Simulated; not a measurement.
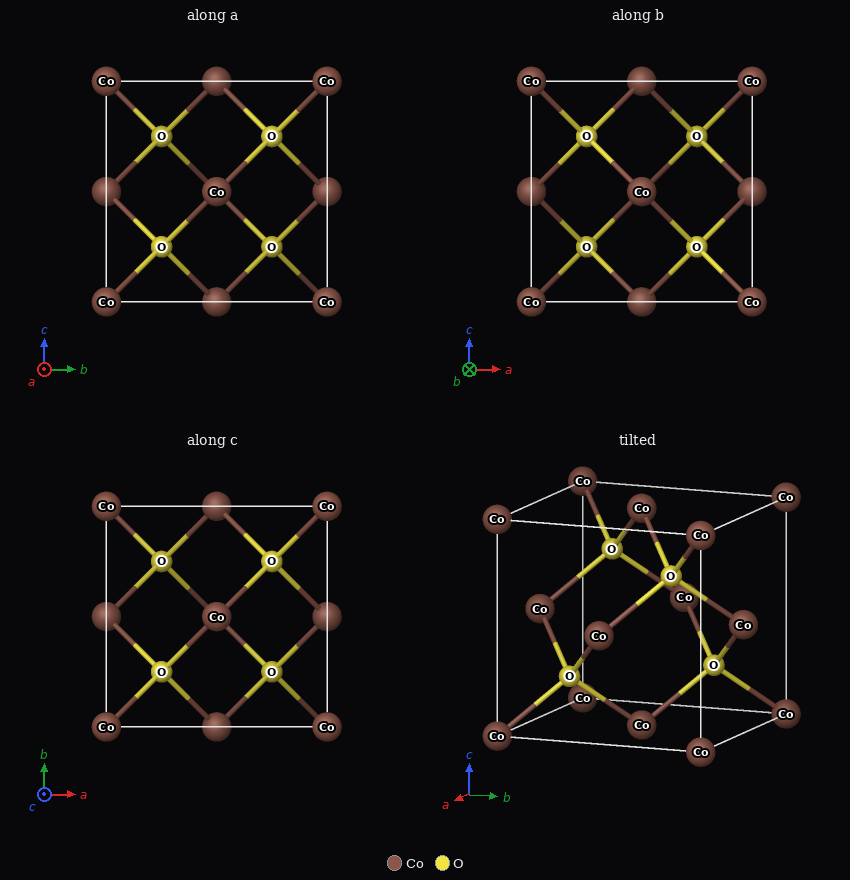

Shown here is a ball-and-stick view of the crystal, taken along the a axis, along the b axis, along the c axis and slightly off an axis. Thin lines show the conventional unit cell, with boundary atoms drawn in all their periodic places.

Lattice parameters: a = 4.604 Å, b = 4.604 Å, c = 4.604 Å, α = 90.00°, β = 90.00°, γ = 90.00°. Put a along x and b in the xy plane.

Q: Give the structure in the form of a POSCAR file.

A:
```
Co O
1.0
     4.604    0.000    0.000
     0.000    4.604    0.000
     0.000    0.000    4.604
Co O
4 4
Direct
  0.0000 0.0000 0.0000
  0.0000 0.5000 0.5000
  0.5000 0.0000 0.5000
  0.5000 0.5000 0.0000
  0.2500 0.2500 0.7500
  0.2500 0.7500 0.2500
  0.7500 0.2500 0.2500
  0.7500 0.7500 0.7500
```

The initial geometry was a structure type filled with these elements by a generator (whether the compound takes this form wasn't checked). Earlier steps of the study, as a rule a relaxation of our own, may have changed the cell and positions, so they can lie some per cent off the listed ones. It went into a calculation with the program.

Timing: the r2SCAN+U single point behind this (2 atoms in its input) took 26 s on one thread of Intel Xeon 6975P-C (Granite Rapids), with a peak memory of 0.78 GiB. The host was shared, so the time is rough. The program was a development build.
